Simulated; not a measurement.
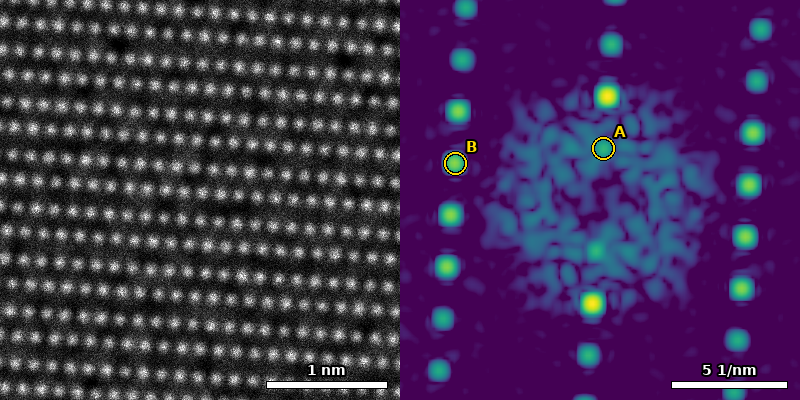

HAADF-like image of a crystal. Simulation: incoherent imaging, intensity Z^1.7 per atom, probe width 0.78 Å, thin sample. The probe carries 15 % of its weight in a tail 2.5 times as wide. Shot noise and the speckle of an amorphous layer were added.

The right panel is the modulus of the image's Fourier transform on a logarithmic scale.

### Which lattice spacings do the marked spots stand for, and what angle do A and B enclose?

A: 4.4 Å, B: 1.5 Å; A and B enclose about 80°.

The crystal is In (C2/c, No. 15) along [2 0 -1]; the spots are (0 -2 0) and (-1 -1 -2). Structure used: coordinates from a relaxation with the program, DFT, LDA (PW92), plane waves (420 eV) with PAW, scalar-relativistic; the starting structure was generated, so it need not be a known form of this composition.

Timing: the run behind this (2 atoms in its input) took 1.9 min of wall time on 2 threads (processor not recorded). The program was a development build.
